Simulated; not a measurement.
# The perfect armchair BP nanoribbon (N = 7, H edges), part 2 of 3

Aim: is the armchair BP nanoribbon (N = 7, H edges) a metal or a semiconductor?

DFT PBE, plane waves, PAW; relaxation of a wire's period (the session's first sound run).

So far. Step 2 (Relaxing the period): The cell's length comes to 5.584 Å with spin left out.

## 3. Bands of the perfect wire

This step: DFT PBE, plane waves, PAW; bands of a perfect wire.

At the relaxed period the bands are computed along the axis; those that cross an energy going forward count the channels that a perfect wire would open there.

The input, input.yaml:

```yaml
crystal:
  lattice:
    - [19.055, 0.0, 0.0]
    - [0.0, 7.0, 0.0]
    - [0.0, 0.0, 5.5840588805]
  atoms:
    - { symbol: B, position: [0.246748382, 0.5, 0.000150641] }
    - { symbol: B, position: [0.41555629, 0.5, 0.001769121] }
    - { symbol: B, position: [0.58444371, 0.5, 0.001769121] }
    - { symbol: B, position: [0.753251618, 0.5, 0.000150641] }
    - { symbol: P, position: [0.250499809, 0.5, 0.324643468] }
    - { symbol: P, position: [0.415770706, 0.5, 0.335059808] }
    - { symbol: P, position: [0.584229294, 0.5, 0.335059808] }
    - { symbol: P, position: [0.749500191, 0.5, 0.324643468] }
    - { symbol: H, position: [0.186684173, 0.5, 0.452407187] }
    - { symbol: H, position: [0.813315827, 0.5, 0.452407187] }
    - { symbol: B, position: [0.331798459, 0.5, 0.503079495] }
    - { symbol: B, position: [0.5, 0.5, 0.503040966] }
    - { symbol: B, position: [0.668201541, 0.5, 0.503079495] }
    - { symbol: P, position: [0.331157114, 0.5, 0.836614699] }
    - { symbol: P, position: [0.5, 0.5, 0.835215213] }
    - { symbol: P, position: [0.668842886, 0.5, 0.836614699] }
    - { symbol: H, position: [0.191669046, 0.5, 0.897756809] }
    - { symbol: H, position: [0.808330954, 0.5, 0.897756809] }
kpoints:
  mp_grid: { grid: [1, 1, 15] }
  band_path: { path: ["Γ", Z], npoints: 90 }
scf:
  occupations: { method: fermi_dirac, width: 0.05 }
hamiltonian:
  xc: pbe
output:
  dos: { e_range: [-5, 4] }
  write_potential: true
  write_density: true
  volumetric_format: npy
```

On the command line:

```bash
> dft run input.yaml --threads 4 --pin off --max-ram 16384MiB --backend cpu --events-out ev --progress --plain --runs-dir out
```

Numbers of over 12 decimals in the logs are rounded to 6 here.

The program printed:

```text
[...]
Crystal: 18 atoms, lattice volume = 744.830 Å³
Basis set: ecut = 420 eV, 14571 PW (Γ)
Bands: 48, of which v1, the nominal top of the filled ones, is band 30 counted from 1 (29 counted from 0)
Symmetry: 4 space group operations
[...]
k-points: 8 of 15 (time reversal used)
[...]
SCF iter   1: F=—  HF=-6444.368901 eV  |F-HF|=—  |Δ(HF+E_count)|=         —  Δρ=1.61e-3  dr2=4.64e-2  ethr=1.77e-3  ⟨swp⟩=9.0  Hψ=2374  notcnv=0  defer=43
[...]
SCF iter   8: F=-6444.384116 eV  HF=-6444.384116 eV  |F-HF|=5.85e-8  |Δ(HF+E_count)|=   1.15e-6  Δρ=1.90e-6  dr2=2.66e-8  ethr=1.67e-10  ⟨swp⟩=22.2  Hψ=2894  notcnv=0
SCF 1 converged in 8 iterations: F = -6444.384116 eV  dr2 = 2.66e-8
[...]
NSCF: frozen V_eff on 91 k-points
WARN: The output density's exchange-correlation potential varies sharply where the density is thin. Do not read a vacuum level from v_tot or v_xc, or from such a field of the output density. On a cell that repeats whose density bears no net charge and no dipole along the vacuum's axis use v_es (v_loc + v_h of the components); under efield.dipole_correction with no amplitude use v_es + v_field, which holds any externa [...]
SCF converged after 8 iterations
Free energy (F): -6444.384116 eV
[...]
Internal energy: -6444.384116 eV  (E = F + TS)
E sigma→0 (E₀):  -6444.384116 eV
Entropy (-TS):   -0.000001 eV (-0.000 meV/atom)
Fermi energy:    -1.211637 eV
[...]
--- Band table (eV; the first three rows and the last of 8) ---
  k-point 0: bands = [... 26 lower, -2.9741, -2.5191, -1.9761, -1.8855, -0.5290, -0.5013, -0.2354, 0.7755, ... 14 higher]
  k-point 1: bands = [... 26 lower, -2.9675, -2.6180, -2.0903, -1.9350, -0.4642, -0.4058, -0.1114, 0.7415, ... 14 higher]
  k-point 2: bands = [... 26 lower, -2.9491, -2.8652, -2.3549, -2.0688, -0.3645, -0.1156, 0.2109, 0.6497, ... 14 higher]
  k-point 7: bands = [... 26 lower, -3.9029, -3.4172, -3.1308, -2.7785, 0.0437, 0.5117, 1.0085, 1.4076, ... 14 higher]
```

The job ended after 67 s (4 threads of Arm Neoverse V1, shared host; peak memory 2.1 GiB; 4.4 min of CPU time).

The column dr2 measures how far the density is from self-consistency, as an energy; F and HF (Harris–Foulkes) agree once it is small.

This step gave:

| Item | Value |
| --- | --- |
| band gap | 1.357 eV |

The electronic bands at the labelled points (eV, zero at the Fermi level):

| point | band 27 | band 28 | band 29 | band 30 | band 31 | band 32 | band 33 | band 34 |
| --- | --- | --- | --- | --- | --- | --- | --- | --- |
| Γ | -1.76 | -1.31 | -0.76 | -0.67 | 0.68 | 0.71 | 0.98 | 1.99 |
| Z | -2.76 | -2.16 | -1.97 | -1.56 | 1.25 | 1.76 | 2.18 | 2.62 |

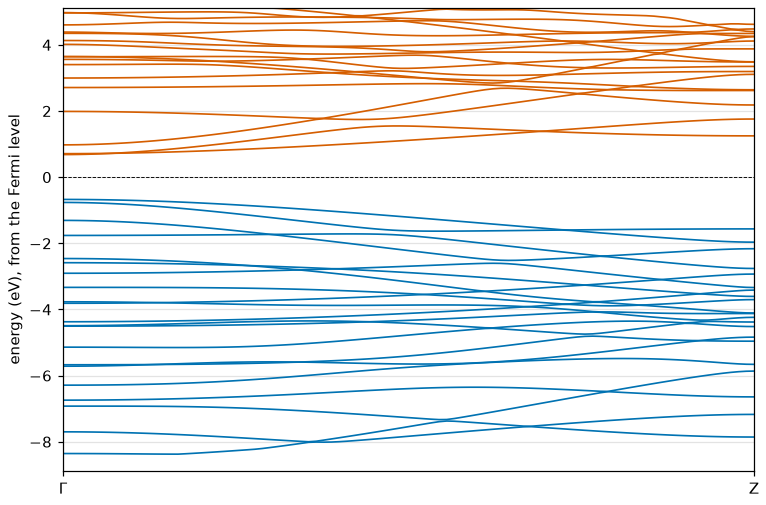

Electronic bands along the path; lines of filled and empty bands in two colours.

The gap is 1.36 eV, with spin left out.

On this path the gap is direct, 1.36 eV, with the valence top at Γ and the conduction bottom at Γ.

## 4. At a strained period, period over the relaxed period 0.96, k-mesh 1×1×12

This step: DFT PBE, plane waves, PAW; relaxation at a fixed period.

The period is set to 0.96 times the relaxed one and the atoms relax within it: strain changes bond lengths and angles, which shifts the bands against each other. Against the first PBE run of this kind, the mesh along the wire has 12 points against 15.

The cell differs from the one that the last finished run ended in (c 5.584 → 5.361 Å).

Changes to input.yaml since step 3:

```diff
@@ -4,3 +4,3 @@
     - [0.0, 7.0, 0.0]
-    - [0.0, 0.0, 5.5840588805]
+    - [0.0, 0.0, 5.3606965252]
   atoms:
@@ -25,3 +25,3 @@
 kpoints:
-  mp_grid: { grid: [1, 1, 15] }
+  mp_grid: { grid: [1, 1, 12] }
   band_path: { path: ["Γ", Z], npoints: 90 }
@@ -31,6 +31,6 @@
   xc: pbe
+relax:
+  max_steps: 40
+  f_tol: 0.02
 output:
-  dos: { e_range: [-5, 4] }
-  write_potential: true
-  write_density: true
-  volumetric_format: npy
+  stress: true
```

The program printed:

```text
Warning: output.stress: scf.convergence.dr2_threshold = 1e-7 eV (the SCF's general default) is looser than the 1.8e-9 eV advised for a printed stress (1e-10 eV for each atom of the cell: 18). What an SCF threshold leaves in a stress goes as its square root, and in the free energy as the threshold itself, and one threshold admits the most on a small cell: [figures from the program's tests cut] Every solve of this run  [...]
[...]
Crystal: 18 atoms, lattice volume = 715.037 Å³
Basis set: ecut = 420 eV, 13981 PW (Γ), exchange–correlation on 256×96×72 points (8 copies of the dense FFT grid, shifted against one another)
Bands: 48, of which v1, the nominal top of the filled ones, is band 30 counted from 1 (29 counted from 0)
Symmetry: 4 space group operations
[...]
k-points: 7 of 12 (time reversal used)
[...]
SCF iter   1: F=—  HF=-6443.821580 eV  |F-HF|=—  |Δ(HF+E_count)|=         —  Δρ=1.71e-3  dr2=5.34e-2  ethr=1.77e-3  ⟨swp⟩=9.4  Hψ=2146  notcnv=0  defer=38
[...]
SCF iter   6: F=-6443.834927 eV  HF=-6443.834916 eV  |F-HF|=1.05e-5  |Δ(HF+E_count)|=   2.92e-5  Δρ=2.18e-5  dr2=5.26e-6  ethr=1.67e-8  ⟨swp⟩=5.3  Hψ=1136  notcnv=0
SCF 1 converged in 6 iterations: F = -6443.834927 eV  dr2 = 5.26e-6
[...]
relax step   1: F+E_penalty+E_count = -6443.83492684 eV  Δ(F+E_penalty+E_count) = +0.000e0 eV  max|allowed force component| = 1.085e0 eV/Å  Δτ_max = 0.0000 Å  (6 SCF iters, dr2 threshold 1.00e-5 eV, accepted)
[...]
SCF iter   6: F=-6443.974846 eV  HF=-6443.974846 eV  |F-HF|=1.62e-7  |Δ(HF+E_count)|=   1.97e-6  Δρ=1.78e-5  dr2=2.58e-6  ethr=6.91e-8  ⟨swp⟩=4.7  Hψ=992  notcnv=0
SCF 2 converged in 6 iterations: F = -6443.974846 eV  dr2 = 2.58e-6
[...]
relax step   2: F+E_penalty+E_count = -6443.97484622 eV  Δ(F+E_penalty+E_count) = -1.399e-1 eV  max|allowed force component| = 5.382e-1 eV/Å  Δτ_max = 0.0606 Å  (6 SCF iters, dr2 threshold 7.36e-5 eV, accepted)
SCF iter   1: F=—  HF=-6444.034121 eV  |F-HF|=—  |Δ(HF+E_count)|=         —  Δρ=3.34e-3  dr2=6.31e-2  ethr=1.09e-3  ⟨swp⟩=5.7  Hψ=844  notcnv=0  defer=71
[...]
SCF iter   6: F=-6444.019183 eV  HF=-6444.019183 eV  |F-HF|=3.10e-7  |Δ(HF+E_count)|=   2.79e-6  Δρ=1.55e-5  dr2=2.47e-6  ethr=3.02e-8  ⟨swp⟩=5.0  Hψ=1116  notcnv=0
SCF 3 converged in 6 iterations: F = -6444.019183 eV  dr2 = 2.47e-6
relax step   3: F+E_penalty+E_count = -6444.01918310 eV  Δ(F+E_penalty+E_count) = -4.434e-2 eV  max|allowed force component| = 5.167e-2 eV/Å  Δτ_max = 0.0532 Å  (6 SCF iters, dr2 threshold 1.81e-5 eV, accepted)
SCF iter   1: F=—  HF=-6444.019547 eV  |F-HF|=—  |Δ(HF+E_count)|=         —  Δρ=1.51e-4  dr2=1.30e-4  ethr=1.42e-6  ⟨swp⟩=3.1  Hψ=742  notcnv=0  defer=67
[...]
SCF iter   5: F=-6444.019429 eV  HF=-6444.019429 eV  |F-HF|=4.78e-9  |Δ(HF+E_count)|=   5.06e-8  Δρ=2.40e-6  dr2=4.24e-8  ethr=1.67e-10  ⟨swp⟩=5.9  Hψ=1155  notcnv=0
SCF 4 converged in 5 iterations: F = -6444.019429 eV  dr2 = 4.24e-8
relax step   4: F+E_penalty+E_count = -6444.01942924 eV  Δ(F+E_penalty+E_count) = -2.461e-4 eV  max|allowed force component| = 1.147e-2 eV/Å  Δτ_max = 0.0018 Å  (5 SCF iters, accepted)
[...]
the band table was solved once a step of the walk had ended and its energy, with any forces and stress, was formed, with the checks that follow a solve (2610 applications of the Hamiltonian). They found nothing against the state; the energy, forces and stress were not computed again (output.eigenvalues in the input reference)
[...]
SCF converged after 5 iterations
Free energy (F): -6444.019429 eV
[...]
Internal energy: -6444.019429 eV  (E = F + TS)
E sigma→0 (E₀):  -6444.019429 eV
Entropy (-TS):   -0.000001 eV (-0.000 meV/atom)
Fermi energy:    -1.021468 eV
[...]
--- Forces (eV/Å), atoms counted from 1 ---
  atom   1  B     -0.01146565     0.00000000    -0.00308733
  atom   2  B      0.00082721     0.00000000    -0.00010504
  atom   3  B     -0.00082721     0.00000000    -0.00010504
  atom   4  B      0.01146565     0.00000000    -0.00308733
  atom   5  P     -0.00691469     0.00000000     0.00448462
  atom   6  P      0.00100872     0.00000000    -0.00029529
  atom   7  P     -0.00100872     0.00000000    -0.00029529
  atom   8  P      0.00691469     0.00000000     0.00448462
  atom   9  H      0.00715128     0.00000000    -0.00473174
  atom  10  H     -0.00715128     0.00000000    -0.00473174
  atom  11  B      0.00148948     0.00000000    -0.00127820
  atom  12  B      0.00000000     0.00000000    -0.00131214
  atom  13  B     -0.00148948     0.00000000    -0.00127820
  atom  14  P      0.00133300     0.00000000     0.00192299
  atom  15  P      0.00000000     0.00000000     0.00179091
  atom  16  P     -0.00133300     0.00000000     0.00192299
  atom  17  H      0.01032722     0.00000000     0.00286223
  atom  18  H     -0.01032722     0.00000000     0.00286223
  max |Σ_I F_I| component: 2.32e-5 eV/Å
--- Stress (GPa, compression-positive) ---
       -0.010824       0.000000       0.000000
        0.000000       0.314000       0.000000
        0.000000       0.000000       4.020772
  P = ⅓ Tr σ = 1.4413 GPa (14.413 kbar)
--- Band table (eV; the first three rows and the last of 7) ---
  k-point 0: bands = [... 26 lower, -2.9726, -2.1792, -1.8031, -1.6696, -0.3674, -0.2604, 0.0204, 1.0237, ... 14 higher]
  k-point 1: bands = [... 26 lower, -2.9589, -2.3559, -1.8710, -1.8693, -0.2256, -0.1617, 0.2341, 0.9556, ... 14 higher]
  k-point 2: bands = [... 26 lower, -2.9211, -2.7551, -2.2817, -2.0501, -0.1276, 0.2568, 0.7434, 0.7861, ... 14 higher]
  k-point 6: bands = [... 26 lower, -3.8874, -3.2932, -3.1170, -2.7217, 0.1007, 0.6455, 1.0200, 1.7668, ... 14 higher]
--- Relaxed structure (4 steps of the walk, 4 accepted, 0 SCFs on fresh bases) ---
  F+E_penalty+E_count = -6444.01942924 eV   max|allowed force component| = 1.147e-2 eV/Å
  atoms:
    - { symbol: B, position: [0.242659, 0.5, -0.00522407] }
    - { symbol: B, position: [0.414484, 0.5, -0.000839083] }
    - { symbol: B, position: [0.585516, 0.5, -0.000839083] }
    - { symbol: B, position: [0.757341, 0.5, -0.00522407] }
    - { symbol: P, position: [0.246590, 0.5, 0.328677] }
    - { symbol: P, position: [0.414751, 0.5, 0.337738] }
    - { symbol: P, position: [0.585249, 0.5, 0.337738] }
    - { symbol: P, position: [0.753410, 0.5, 0.328677] }
    - { symbol: H, position: [0.184623, 0.5, 0.471888] }
    - { symbol: H, position: [0.815377, 0.5, 0.471888] }
    - { symbol: B, position: [0.329756, 0.5, 0.499793] }
    - { symbol: B, position: [0.500000, 0.5, 0.500394] }
    - { symbol: B, position: [0.670244, 0.5, 0.499793] }
    - { symbol: P, position: [0.329036, 0.5, 0.839724] }
    - { symbol: P, position: [0.500000, 0.5, 0.837731] }
    - { symbol: P, position: [0.670964, 0.5, 0.839724] }
    - { symbol: H, position: [0.189034, 0.5, 0.879789] }
    - { symbol: H, position: [0.810966, 0.5, 0.879789] }
```

Elapsed: 73 s, on 4 threads; peak memory 2.1 GiB.

The steps of the relaxation:

| step | energy less that of the first step (eV) | largest force component (eV/Å) |
| --- | --- | --- |
| 1 | 0.0000 | 1.0854 |
| 2 | -0.1399 | 0.5382 |
| 3 | -0.1843 | 0.0517 |
| 4 | -0.1845 | 0.0115 |

The run keeps the 4 symmetry operations that it works with, so distortions that break them were not tested.

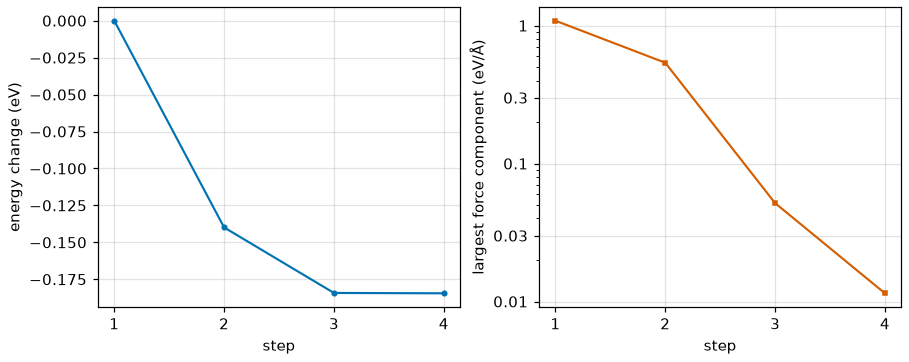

Energy and largest force along the relaxation.

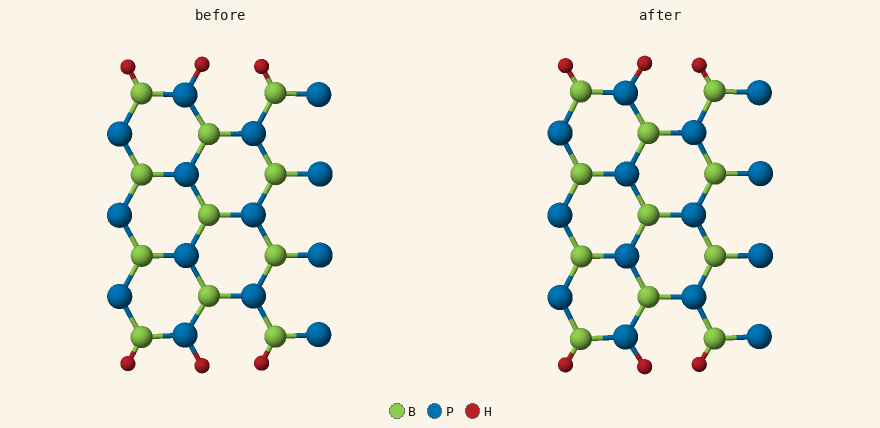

Before and after, at one scale.

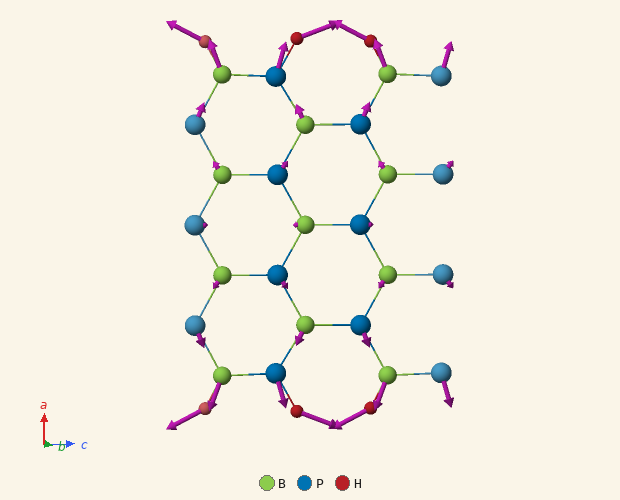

Displacements in the relaxation, exaggerated; the longest in the cell stands for 0.11 Å. Some periodic images of atoms are drawn too.

The atoms that moved most (Å):

| atom | dx | dy | dz | length |
| --- | --- | --- | --- | --- |
| H10 | 0.039 | 0.000 | 0.104 | 0.112 |
| H9 | -0.039 | 0.000 | 0.104 | 0.112 |
| H18 | 0.050 | 0.000 | -0.096 | 0.109 |
| H17 | -0.050 | 0.000 | -0.096 | 0.109 |
| B1 | -0.078 | 0.000 | -0.029 | 0.083 |
| B4 | 0.078 | 0.000 | -0.029 | 0.083 |
| P8 | 0.074 | 0.000 | 0.022 | 0.078 |
| P5 | -0.074 | 0.000 | 0.022 | 0.078 |

Final coordinates:

```cif
data_structure
_symmetry_space_group_name_H-M 'P 1'
_symmetry_Int_Tables_number 1
_cell_length_a 19.0550
_cell_length_b 7.0000
_cell_length_c 5.3607
_cell_angle_alpha 90.000
_cell_angle_beta 90.000
_cell_angle_gamma 90.000
_cell_volume 715.04
loop_
_atom_site_label
_atom_site_type_symbol
_atom_site_fract_x
_atom_site_fract_y
_atom_site_fract_z
_atom_site_occupancy
B1 B 0.24266 0.50000 0.99478 1
B2 B 0.41448 0.50000 0.99916 1
B3 B 0.58552 0.50000 0.99916 1
B4 B 0.75734 0.50000 0.99478 1
P5 P 0.24659 0.50000 0.32868 1
P6 P 0.41475 0.50000 0.33774 1
P7 P 0.58525 0.50000 0.33774 1
P8 P 0.75341 0.50000 0.32868 1
H9 H 0.18462 0.50000 0.47189 1
H10 H 0.81538 0.50000 0.47189 1
B11 B 0.32976 0.50000 0.49979 1
B12 B 0.50000 0.50000 0.50039 1
B13 B 0.67024 0.50000 0.49979 1
P14 P 0.32904 0.50000 0.83972 1
P15 P 0.50000 0.50000 0.83773 1
P16 P 0.67096 0.50000 0.83972 1
H17 H 0.18903 0.50000 0.87979 1
H18 H 0.81097 0.50000 0.87979 1
```

Numbers from this step:

```
band gap : 1.302 eV
```

The electronic bands at the labelled points (eV, zero at the Fermi level):

| point | band 27 | band 28 | band 29 | band 30 | band 31 | band 32 | band 33 | band 34 |
| --- | --- | --- | --- | --- | --- | --- | --- | --- |
| Γ | -1.95 | -1.16 | -0.78 | -0.65 | 0.65 | 0.76 | 1.04 | 2.05 |
| Z | -2.87 | -2.27 | -2.10 | -1.70 | 1.12 | 1.67 | 2.04 | 2.79 |

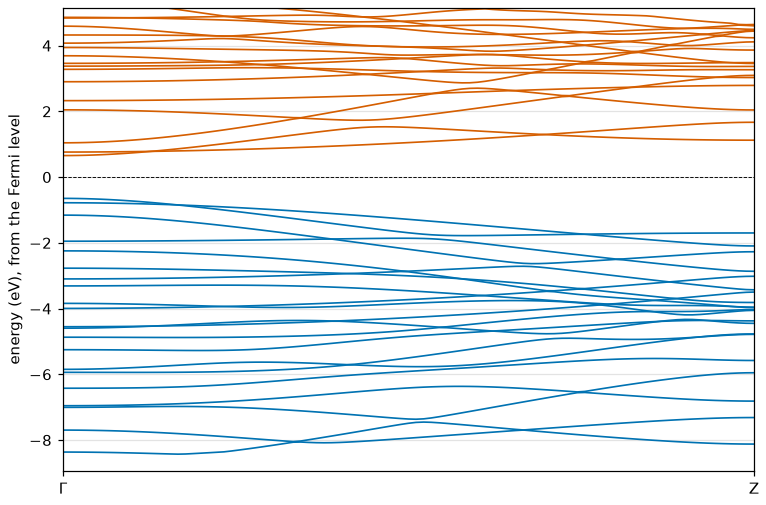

Electronic bands along the path; lines of filled and empty bands in two colours.

The gap is 1.30 eV, against 1.36 eV under PBE at the relaxed period.

(Part 2 of 3 ends here.)

[Logs are printed without paths, hosts, clocks, repeated set-up lines and the standing remarks that a program may print on its own settings, such as how far it seeks lower states.]

[Hosts, paths, dates, database ids (printed as entryN), source tags and the programs' standing remarks are cut or masked in the printed files.]
